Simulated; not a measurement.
## Band-structure calculation, with input and output: Gd

- system: Gd (Pm-3m, 1 atom in the cell)
- method: DFT, PBE, PAW with the program's default frozen-core files, scalar-relativistic, spin-polarised

It belongs to a series of runs on one base structure; here: PAW files in place of LAPW. Figures and captions count atoms from 1; the log counts them from 0 in places.

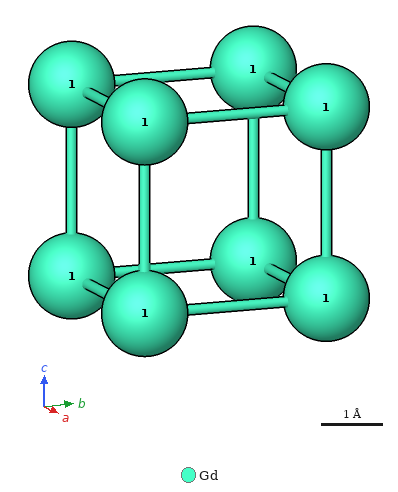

The input geometry (ball-and-stick view of the cell of the calculation, seen slightly off an axis; atoms are numbered from 1 in the order of the input).

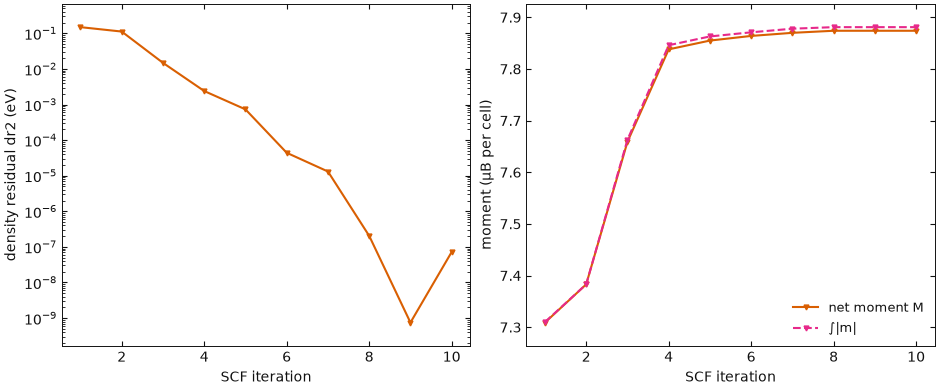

Convergence of the self-consistent field: density residual dr2 and magnetic moment against the SCF iteration. The residual comes down, with one marked jump up, by a factor of about 100, at step 10. The net moment goes from 7.3 to 7.9 μB per cell.

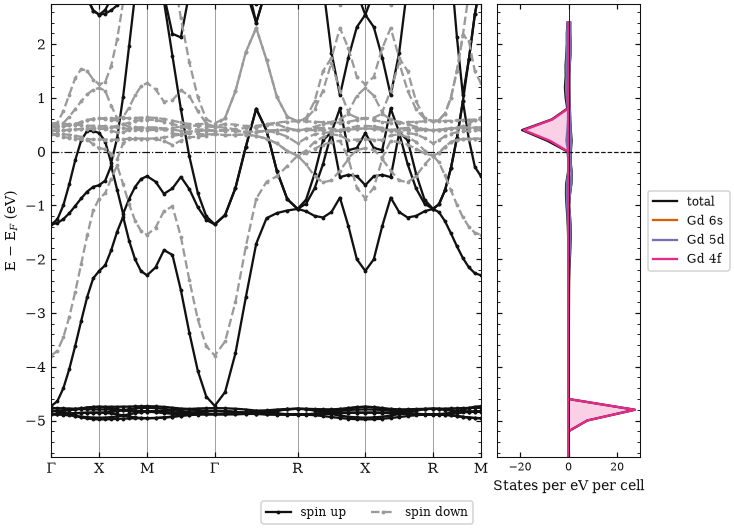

Band structure along Γ–X–M–Γ–R–X–R–M and density of states (projected on Löwdin-orthogonalised atomic shells), with energies from the Fermi level. Bands cross the Fermi level: a metal at this level of theory.

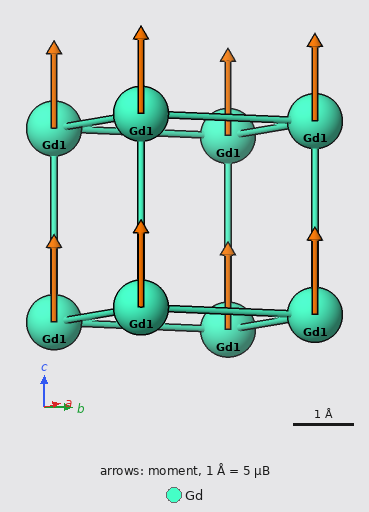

Magnetic moments of the sites as orange arrows (ball-and-stick view of the cell of the calculation, seen at an oblique angle; atoms are numbered from 1 in the order of the input); small moments hardly show. The run is collinear, so the axis drawn is arbitrary. Site moments: Gd1 (7.49 μB). They are counted near the atoms and needn't add up to the moment of the cell.

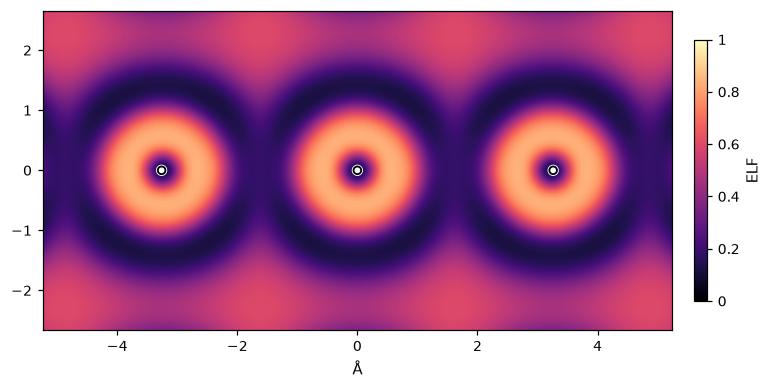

Electron localisation function on the (110) plane of the conventional cell. Circles mark the nuclei in the plane (Gd). The plane passes through Gd nuclei. Gd–Gd (3.26 Å): the ELF is about 0.20 at the midpoint; no shared electron pair. 5. The strong features right at Gd lie inside the PAW spheres (semicore, d or f shells) and say nothing about bonding. In a PAW calculation such maps are meaningful between the atoms, not at the nuclei.

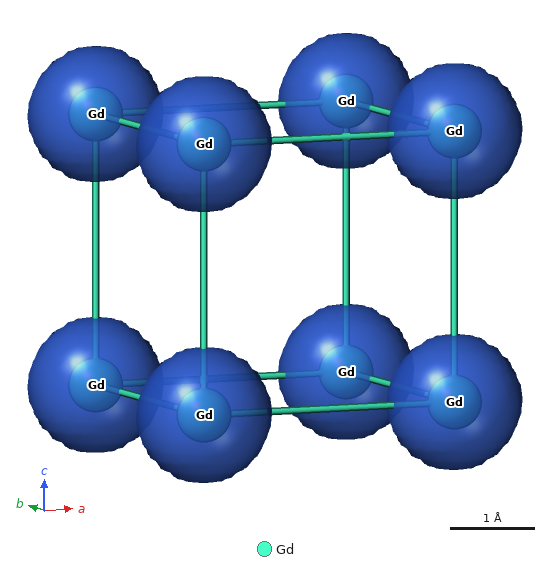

Isosurface of the spin density at +0.5 e/Å³ (blue), seen slightly off an axis. Sticks mark near contacts. The outline is the cell set on symmetry axes. The cell of the calculation (1 atoms) carries 7.9 μB net.

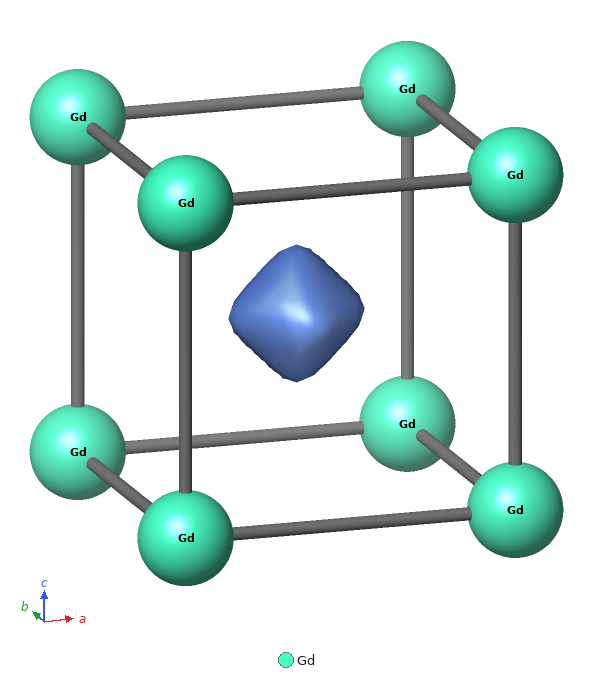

Isosurface of the ELF at 0.55 (blue), seen slightly off an axis. Only the valence region is drawn (cores and ρ < 0.01 e/Å³ removed). Sticks mark near contacts. The outline is the cell set on symmetry axes. Profiles from the grid: Gd–Gd (3.26 Å): the ELF is about 0.20 at the midpoint; no localised pair between them.

The input and output of the run follow.

### The input
```yaml
crystal:
  lattice:
    - [3.2602005662, 0.0, 0.0]
    - [0.0, 3.2602005662, 0.0]
    - [0.0, 0.0, 3.2602005662]
  atoms:
    - { symbol: Gd, position: [0.0, 0.0, 0.0], spin: 7.0 }
magnetization:
  spin_polarized: true
kpoints:
  mp_grid: { grid: [10, 10, 10] }
  band_path:
    path:
      - [0.0, 0.0, 0.0]
      - [0.0, 0.5, 0.0]
      - [0.5, 0.5, 0.0]
      - [0.0, 0.0, 0.0]
      - [0.5, 0.5, 0.5]
      - [0.0, 0.5, 0.0]
      - [0.5, 0.5, 0.5]
      - [0.5, 0.5, 0.0]
    npoints: 8
scf:
  occupations: { method: fermi_dirac, width: 0.05 }
hamiltonian:
  xc: pbe
  pseudopotentials: { kind: paw }
output:
  forces: true
  stress: true
  eigenvalues: true
  efg: { contact_densities: true }
  populations: true
  bader: true
  dos: { projected: true, de: 0.2, e_range: [-14, 8] }
  write_density: true
  write_potential: true
  elf: true
  volumetric_format: npy
```

Run as:
```bash
dft run input.yaml --threads 1 --pin off --max-ram 3072MiB --backend cpu --events-out ev --progress --plain --runs-dir out
```

### Output
```
Gd: projections on atomic orbitals take those of the free atom [Kr 4d10] 4f7 5s2 5p6 5d1 6s2, of charge +0.00 (hamiltonian.pseudopotentials.projection_atoms); the dataset's partial waves leave at most 2.5e-4 of an orbital's norm unspanned inside its sphere
Gd: output.efg is read without spin–orbit coupling, which moves field gradients at and beside such atoms by some per cent and up to a factor of two; PAW files take it under magnetization.noncollinear and magnetization.spin_orbit
Engine: dft, aarch64-unknown-linux-gnu
Pseudopotentials: kind: paw
Pseudopotential: Gd, paw, valence charge 18, recommended cutoff 420 eV (normal), Gd.paw
Functional definition: PBE
  parameter kappa = 0.804
  parameter beta = 0.06672455060314922
  exchange = pbe_x(kappa = kappa, mu = beta*pi^2/3)
  correlation = pbe_c(beta = beta)
Crystal: 1 atoms, lattice volume = 34.652 Å³
Basis set: ecut = 420 eV, 691 PW (Γ), exchange–correlation on 48×48×48 points (8 copies of the dense FFT grid, shifted against one another)
Bands: 17, of which v1, the nominal top of the filled ones, is band 9 counted from 1 (8 counted from 0)
Symmetry: 48 space group operations
Space group: Pm-3m (ITA 221), of the structure as read, at distance tolerance 3.3e-5 Å
Magnetic group: BNS 221.92 (UNI 1594), of the structure as read, at distance tolerance 3.3e-5 Å
k-points: 56 of 1000
Non-local potential: Gd, projectors of the file, l = 0: 3, l = 1: 2, l = 2: 2, l = 3: 3
PAW form: soft (Blöchl's): semilocal exchange-correlation on the pseudo side does not see the compensation charge
PAW one-centre angular grid: Gd, 590 points (default); XC on 64 Gauss nodes
Initial density: superposition of atomic densities (chi_scale 0.1, normalization cell)
Starting moments: Σ|m| = 7 μB on 1 of 1 site
Initial wavefunctions: pseudopotential atomic-orbital guess
Functional: x = pbe(κ = 0.804, μ = 0.2195149727645171), c = pbe(β = 0.06672455060314922)
iter 1 solved again at ethr=8.42e-4 eV; its pass at ethr=3.10e-3 eV (dr2=1.52e-1 eV) is discarded
SCF iter   1: F=—  HF=-9331.398632 eV  |F-HF|=—  |Δ(HF+E_count)|=         —  Δρ=2.68e-2 (↑8.04e-3 ↓2.68e-2)  dr2=1.49e-1  dr2_m=8.88e-2  M=7.309 μB ∫|m|=7.310 μB  β_m=0.30  ethr=8.42e-4  ⟨swp⟩=1.0  Hψ=11385  notcnv=0
Mixer restart at iter 1: flushing history
preconditioner: auto → none  [metal: Δε(μ)=0.023 eV  Ē_g=12.238 eV  σ=0.050 eV  W_gap=0.11  n_scr=6 (ndim 8)  ℏωp=25.2 eV  f_vac=0.000  D(μ)=5.23/eV (n_scr^D=80)  sad-step TF]
SCF iter   2: F=—  HF=-9331.446128 eV  |F-HF|=—  |Δ(HF+E_count)|=   4.75e-2  Δρ=2.27e-2 (↑7.02e-3 ↓2.27e-2)  dr2=1.12e-1  dr2_m=6.39e-2  M=7.383 μB ∫|m|=7.383 μB  β_m=0.41  ethr=8.29e-4  ⟨swp⟩=1.7  Hψ=2174  notcnv=0  defer=2
SCF iter   3: F=—  HF=-9331.571928 eV  |F-HF|=—  |Δ(HF+E_count)|=   1.26e-1  Δρ=9.54e-3 (↑4.24e-3 ↓9.54e-3)  dr2=1.48e-2  dr2_m=1.31e-2  M=7.659 μB ∫|m|=7.663 μB  β_m=0.80  ethr=6.21e-4  ⟨swp⟩=2.6  Hψ=4356  notcnv=0  defer=2
SCF iter   4: F=—  HF=-9331.622972 eV  |F-HF|=—  |Δ(HF+E_count)|=   5.10e-2  Δρ=1.90e-3 (↑8.26e-4 ↓1.90e-3)  dr2=2.39e-3  dr2_m=2.66e-4  M=7.838 μB ∫|m|=7.846 μB  β_m=0.78  ethr=8.20e-5  ⟨swp⟩=2.5  Hψ=4440  notcnv=0
SCF iter   5: F=—  HF=-9331.626573 eV  |F-HF|=—  |Δ(HF+E_count)|=   3.60e-3  Δρ=1.24e-3 (↑1.24e-3 ↓5.89e-4)  dr2=7.30e-4  dr2_m=8.05e-5  M=7.855 μB ∫|m|=7.863 μB  β_m=0.63  ethr=1.33e-5  ⟨swp⟩=2.5  Hψ=3947  notcnv=0
SCF iter   6: F=—  HF=-9331.626316 eV  |F-HF|=—  |Δ(HF+E_count)|=   2.57e-4  Δρ=4.13e-4 (↑4.13e-4 ↓3.74e-4)  dr2=4.40e-5  dr2_m=3.56e-5  M=7.864 μB ∫|m|=7.871 μB  β_m=0.81  ethr=4.05e-6  ⟨swp⟩=2.6  Hψ=3834  notcnv=0
SCF iter   7: F=—  HF=-9331.626787 eV  |F-HF|=—  |Δ(HF+E_count)|=   4.71e-4  Δρ=1.92e-4 (↑1.08e-4 ↓1.92e-4)  dr2=1.31e-5  dr2_m=5.41e-6  M=7.870 μB ∫|m|=7.878 μB  β_m=0.90  ethr=2.45e-7  ⟨swp⟩=2.2  Hψ=3347  notcnv=0
SCF iter   8: F=—  HF=-9331.626846 eV  |F-HF|=—  |Δ(HF+E_count)|=   5.84e-5  Δρ=4.45e-5 (↑4.45e-5 ↓2.97e-5)  dr2=2.04e-7  dr2_m=3.81e-7  M=7.874 μB ∫|m|=7.881 μB  β_m=0.94  ethr=7.29e-8  ⟨swp⟩=2.7  Hψ=3348  notcnv=0
SCF iter   9: F=—  HF=-9331.626847 eV  |F-HF|=—  |Δ(HF+E_count)|=   1.75e-6  Δρ=5.93e-6 (↑5.87e-6 ↓5.93e-6)  dr2=7.48e-10  dr2_m=1.07e-8  M=7.874 μB ∫|m|=7.881 μB  β_m=0.97  ethr=1.13e-9  ⟨swp⟩=2.8  Hψ=3334  notcnv=0
SCF iter  10: F=-9331.626847 eV  HF=-9331.626847 eV  |F-HF|=7.28e-8  |Δ(HF+E_count)|=   8.54e-8  Δρ=1.48e-5 (↑3.46e-6 ↓1.48e-5)  dr2=7.20e-8  dr2_m=1.79e-8  M=7.874 μB ∫|m|=7.881 μB  ethr=4.16e-12  ⟨swp⟩=5.6  Hψ=11465  notcnv=0
SCF 1 converged in 10 iterations: F = -9331.626847 eV  dr2 = 7.20e-8
  greatest PAW one-centre occupation: 1.000 electrons in one spin orbital (limit 2), on the Gd atom at site 0 (counted from 0), in its partial waves of l = 0
NSCF: frozen V_eff on 57 k-points
SCF converged after 10 iterations
Magnetization: 7.8737 μB (12.9368 up, 5.0632 down)
Absolute magnetization: 7.8806 μB (∫|ρ↑−ρ↓|, with the PAW one-centre terms)
Spin contamination: 0.0107 ħ² per cell (⟨S²⟩ above its minimum at these occupations)
Per-site moments (μB) at R_I (Å): [(7.488863838557083, 1.3448327335575)]
Free energy (F): -9331.626847 eV
Harris-Foulkes:  -9331.626847 eV  (|F-HF|=7.28e-8)
Internal energy: -9331.612056 eV  (E = F + TS)
E sigma→0 (E₀):  -9331.619452 eV
Entropy (-TS):   -0.014791 eV (-14.791 meV/atom)
Fermi energy:    11.477739 eV
--- Per-component energies (eV) ---
  E_band       = -47.702018
  E_kinetic    = 403.679933
  E_local      = -2240.084540  (includes V_loc(G=0)·N_el)
  E_nonlocal   = 289.625711
  E_hartree    = 927.809858
  E_xc         = -233.047331
  E_vxc        = -252.703192  (∫ρ·V_xc dr)
  E_paw        = -6449.449237  (= ΣΔE_a)
  E_vpaw       = -103.823560  (= ΣTr[D̂ρ^β])
  E_aug_tail   = 0.000000  (compensation charges beyond the density's cutoff)
  E_ewald      = -2030.146450
  E_smearing   = -0.014791  (= −TS)
  E_closure    = 0.000000  (closes the sum)
  Σ components = -9331.626847   (vs F -9331.626847, Δ=0.00e0)
--- Forces (eV/Å), atoms counted from 1 ---
  atom   1  Gd     0.00000000     0.00000000     0.00000000
  max |Σ_I F_I| component: 1.44e-32 eV/Å
--- Stress (GPa, compression-positive) ---
        0.022963       0.000000       0.000000
        0.000000       0.022963       0.000000
        0.000000       0.000000       0.022963
  P = ⅓ Tr σ = 0.0230 GPa (0.230 kbar)
--- PAW observables at the nuclei: V_zz in 10²¹ V/m², potentials from the cell's mean, atoms counted from 1 ---
  atom   1  Gd V_zz =    -0.000000   η = 0.0000   by run symmetry: forbidden
            electrostatic potential = -11775.353302 V   contact ρ = 3982710.364235 e/Å³   contact ρ_s (e/Å³): all electrons +21.614106, valence +93.166610
--- Band table (eV; the first three rows and the last of 112) ---
  k-point 0 ↑: bands = ["-33.9676", "-10.9706", "-10.9706", "-10.9706", "6.5940", "6.5940", "6.5940", "6.6560", "6.6560", "6.6560", "6.7079", "6.7497", "10.1247", "10.1247", "16.9452", "16.9452", "16.9452"]
  k-point 1 ↑: bands = ["-33.9607", "-11.0662", "-10.9627", "-10.9627", "6.5874", "6.5988", "6.5988", "6.6333", "6.6604", "6.6604", "6.7057", "6.9630", "10.1875", "10.3543", "16.5119", "16.5119", "16.9745"]
  k-point 2 ↑: bands = ["-33.9427", "-11.3087", "-10.9419", "-10.9419", "6.5708", "6.5880", "6.6092", "6.6092", "6.6750", "6.6750", "6.6998", "7.5166", "10.3578", "10.9628", "15.6280", "15.6280", "17.0522"]
  k-point 55 ↓: bands = ["-30.4689", "-9.1587", "-9.1587", "-9.1587", "11.4027", "11.4027", "11.4027", "11.6307", "11.8763", "11.8763", "11.8763", "12.0425", "12.0425", "12.0425", "17.4955", "20.8868", "20.8868"]
--- Löwdin populations: 1 site ---
  site symbol       q [e]    m [muB]
     0     Gd     17.9599     7.8719
  spilling = 0.002229 (of n_electrons = 18.000000)
--- Bader charges: 1 site ---
  site symbol  charge [e]  shift [e]    m [muB]
     0     Gd      0.0000     0.0000     7.8739
  estimated error of the sums over rays = 1.4e-6 e
```

### File populations.tsv
```
# site	symbol	l	j	q_up	q_dn
# orbitals = lowdin
# n_electrons = 18.000000
# spilling = 0.002229
# projection_atom_Gd: [Kr 4d10] 4f7 5s2 5p6 5d1 6s2
0	Gd	0_5S	-	0.976732	0.974325
0	Gd	0_6S	-	0.396391	0.335695
0	Gd	1_5P	-	2.973094	2.955369
0	Gd	2_5D	-	1.576697	0.678132
0	Gd	3_4F	-	6.992989	0.100452
```

### File rho_z.tsv
```
# z_ang	rho[e/angstrom^3]	rho_spin[e/angstrom^3]
# format = dft-planar-average/11
# lattice	3.260200566	0.000000000	0.000000000
# lattice	0.000000000	3.260200566	0.000000000
# lattice	0.000000000	0.000000000	3.260200566
# sites	1
# site	64	0.000000000	0.000000000	0.000000000
0.000000	1.477712e0	9.020538e-1
0.135842	1.403398e0	8.204153e-1
0.271683	1.199499e0	6.156918e-1
0.407525	9.212506e-1	3.802803e-1
0.543367	6.424159e-1	1.966719e-1
0.679208	4.196713e-1	9.279379e-2
0.815050	2.700996e-1	4.827376e-2
0.950892	1.808511e-1	3.153959e-2
1.086734	1.313348e-1	2.424175e-2
1.222575	1.052607e-1	2.048471e-2
1.358417	9.220137e-2	1.863388e-2
1.494259	8.623857e-2	1.783390e-2
1.630100	8.452650e-2	1.761511e-2
1.765942	8.623857e-2	1.783390e-2
1.901784	9.220137e-2	1.863388e-2
2.037625	1.052607e-1	2.048471e-2
2.173467	1.313348e-1	2.424175e-2
2.309309	1.808511e-1	3.153959e-2
2.445150	2.700996e-1	4.827376e-2
2.580992	4.196713e-1	9.279379e-2
2.716834	6.424159e-1	1.966719e-1
2.852675	9.212506e-1	3.802803e-1
2.988517	1.199499e0	6.156918e-1
3.124359	1.403398e0	8.204153e-1
```

### File v_z.tsv
```
# z_ang	v_es[eV]	v_tot_up[eV]	v_tot_dn[eV]
# format = dft-planar-average/11
# xc	pbe
# density_cutoff_ev	1680
# datasets	Gd=:simpson_from_first_knot:soft
# lattice	3.260200566	0.000000000	0.000000000
# lattice	0.000000000	3.260200566	0.000000000
# lattice	0.000000000	0.000000000	3.260200566
# sites	1
# site	64	0.000000000	0.000000000	0.000000000
0.000000	-2.478549e0	-1.596215e1	-1.461899e1
0.135842	-2.149701e0	-1.548986e1	-1.418984e1
0.271683	-1.197836e0	-1.410370e1	-1.291135e1
0.407525	2.996877e-1	-1.191065e1	-1.087695e1
0.543367	2.259935e0	-9.063558e0	-8.201453e0
0.679208	4.573634e0	-5.787070e0	-5.091797e0
0.815050	7.021420e0	-2.418273e0	-1.877310e0
0.950892	9.253812e0	6.068404e-1	1.022422e0
1.086734	1.095764e1	2.897182e0	3.220068e0
1.222575	1.209441e1	4.381660e0	4.686894e0
1.358417	1.283275e1	5.222216e0	5.595384e0
1.494259	1.326400e1	5.613262e0	6.218622e0
1.630100	1.340512e1	5.725474e0	6.509729e0
1.765942	1.326400e1	5.613262e0	6.218622e0
1.901784	1.283275e1	5.222216e0	5.595384e0
2.037625	1.209441e1	4.381660e0	4.686894e0
2.173467	1.095764e1	2.897182e0	3.220068e0
2.309309	9.253812e0	6.068404e-1	1.022422e0
2.445150	7.021420e0	-2.418273e0	-1.877310e0
2.580992	4.573634e0	-5.787070e0	-5.091797e0
2.716834	2.259935e0	-9.063558e0	-8.201453e0
2.852675	2.996877e-1	-1.191065e1	-1.087695e1
2.988517	-1.197836e0	-1.410370e1	-1.291135e1
3.124359	-2.149701e0	-1.548986e1	-1.418984e1
```

### Summary

| quantity | value |
| --- | --- |
| outcome | converged |
| space group (tolerance 0.01 Å) | Pm-3m (221) |
| electrons treated | 18 |
| free energy | −9331.6268 eV |
| Fermi energy | 11.478 eV |
| net moment of the cell | 7.87 μB |
| integrated absolute moment | 7.88 μB |
| pressure | 0.02 GPa |
| field gradient V_zz (10²¹ V/m²) | zero at all sites |
| electronic character | metal |
| largest force (length of the vector) | under 0.001 eV/Å |
| hardware | 1 thread of an Arm (aarch64) CPU, shared host |
| wall time | 14 s |
| peak memory | 0.4 GiB |

Warnings of the run: the field gradients leave out spin–orbit coupling.
